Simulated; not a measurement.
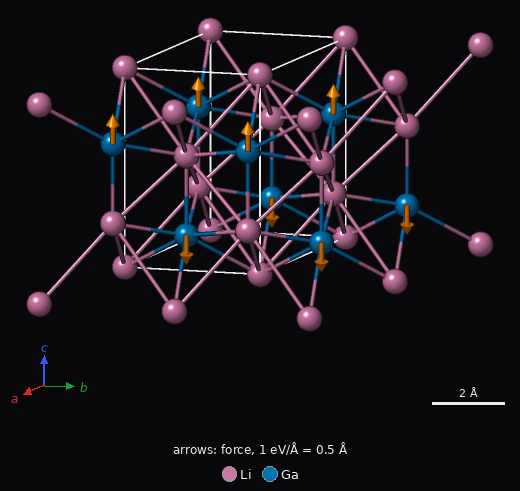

Starting geometry of solid Li3Ga2 (built on the A-type sesquioxide_164 type) (coarse preliminary run) with the computed forces as orange arrows. A ball-and-stick model of the cell of the calculation, repeated 2 × 2 × 1 with one cell outlined, seen from a free direction.

Case: A-type sesquioxide type (P-3m1, No. 164).

The calculation used an electronic-structure code, DFT PBE, scalar-relativistic, plane waves, PAW. Set-up: plane-wave cutoff 420 eV; k-point mesh 6 × 6 × 4; occupations gaussian; smearing width 0.1 eV; no spin polarisation; cell and atoms relaxed; force threshold 0.04 eV/Å; at most 70 steps.

**What follows when this structure is relaxed?**

It isn't relaxed: the largest force vector, on Ga atoms, is 1.82 eV/Å. The atoms end up moving mostly along the starting forces (cosine between the two patterns 0.99). The largest moves relative to the cell, 0.67 Å, are those of Ga atoms. By element the largest moves are Ga 0.67 Å, Li 0.07 Å. The drawn cell changes as follows: a = b 3.830 → 4.355 Å (+13.7 %), c 5.959 → 5.439 Å (−8.7 %); the volume changes by +18.0 %. Among the contacts that change: Ga–Li 3.576 → 2.661 Å, Ga–Ga 3.663 → 2.844 Å, Ga–Li 2.307 → 2.846 Å, Ga–Li 2.384 → 2.777 Å. Bond angles that change, for instance: Ga–Li–Ga 92.6° → 113.7°, Ga–Li–Ga 87.4° → 66.3°. The space group stays P-3m1 (No. 164). Over 6 accepted moves (9 points after the start) the energy falls by 469 meV per atom. The largest force component goes from 1.8 to 0.011 eV/Å. Pressure: 10.56 GPa at the start and 0.02 GPa at the end. The line search rejected the trial step at point 5 of the run, counted from 0. At 2 points the geometry stayed and the basis and grid were re-selected for the new cell (energy shift of 2.7 meV per atom at most each time). Cost: 32 s on 1 thread of Arm Neoverse V2, on a shared host, peak memory 0.37 GiB.
